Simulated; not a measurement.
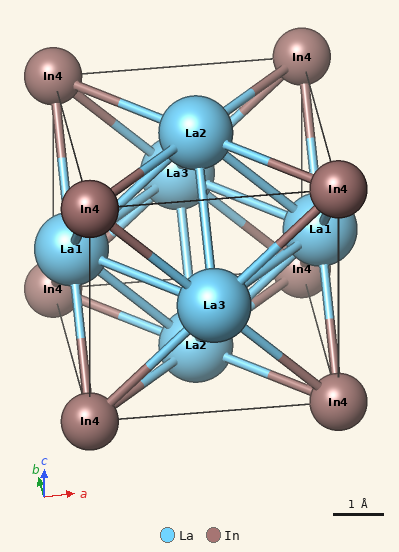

The starting point is a crystal of La3In (built on the antiAuCu3 type). The picture is a ball-and-stick view of the cell of the calculation, seen from a free direction.

Theory: DFT r2SCAN, scalar-relativistic, plane waves, PAW. Settings: plane-wave cutoff 500 eV; k-point mesh 8 × 8 × 8; occupations gaussian; smearing width 0.05 eV; no spin polarisation.

The variant: The cell is strained by +3.0 % along a and none across it (volume +2.9 %), the atoms keeping their fractional coordinates. No relaxation follows.

Q: Predict the response.

A: Some distances before and after: La–La 3.588 → 3.588 to 3.642 Å, In–La 3.588 → 3.588 to 3.642 Å. The space group (tolerance 0.01 Å) goes from Pm-3m (No. 221) to P4/mmm (No. 123). It costs 5.3 meV per atom. The pressure goes from 0.0 to −1.1 GPa. The principal stresses (compression positive) are −1.6 GPa along a and −0.8 GPa across it. All forces vanish by symmetry.

The changed structure in the same view:

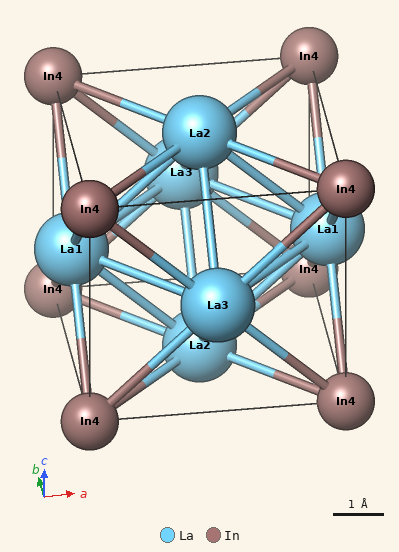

Cost: of two timed runs behind this (r2SCAN single point; inputs of 4 atoms), the shorter needed 5.3 s of wall time and the longer 11 s, on 4 threads of Arm Neoverse V2. The hosts were shared, so the times are rough. The program was a development build.
